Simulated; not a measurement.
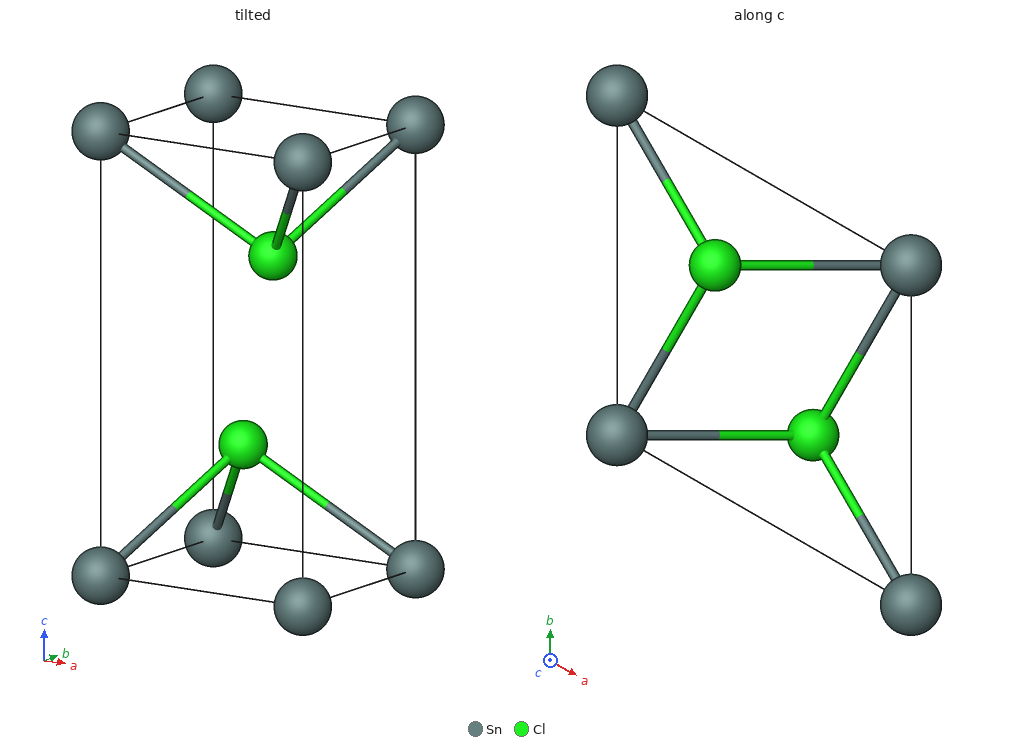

The figure gives a ball-and-stick picture of the atoms, viewed slightly off an axis and along the c axis. The parallelepiped is the conventional unit cell.

SnCl2, cadmium iodide (CdI₂, 1T) type, space group P-3m1 (No. 164), a = 4.164 Å, b = 4.164 Å, c = 5.847 Å, α = 90.00°, β = 90.00°, γ = 120.00°. The structure was taken from a structure type filled with these elements by a generator (whether the compound takes this form wasn't checked). The cell was then strained or its atoms displaced on purpose. An electronic-structure calculation with the program was run on it.

This one geometry was computed with an electronic-structure code (DFT, plane waves, PAW) at three levels of theory: HSE06, PBE and r2SCAN.

How does the band gap change with the level of theory?

PBE: a gap of 2.13 eV, indirect; r2SCAN: a gap of 2.39 eV, indirect; HSE06: a gap of 2.94 eV, indirect.

Collect the results in a table.

| level | cutoff (eV) | k-mesh of the run's cell | gap (eV) | pressure (GPa) |
| --- | --- | --- | --- | --- |
| HSE06 | 420 | 6×6×4 | 2.94 | 1.5 |
| PBE | 420 | 12×12×4 | 2.13 | 2.1 |
| r2SCAN | 500 | 12×12×4 | 2.39 | 1.1 |

Gaps are taken on the k-mesh, the band path or extra points of each run.

Wall time of the runs with 3 atoms in the input: PBE single point, 1.5 s; r2SCAN single point, 3.2 s; HSE06 single point, 43 s. They ran on 4 threads of Intel Xeon 6975P-C (Granite Rapids). This isn't a like-for-like benchmark. The hosts were shared with other jobs. The program was a development build.
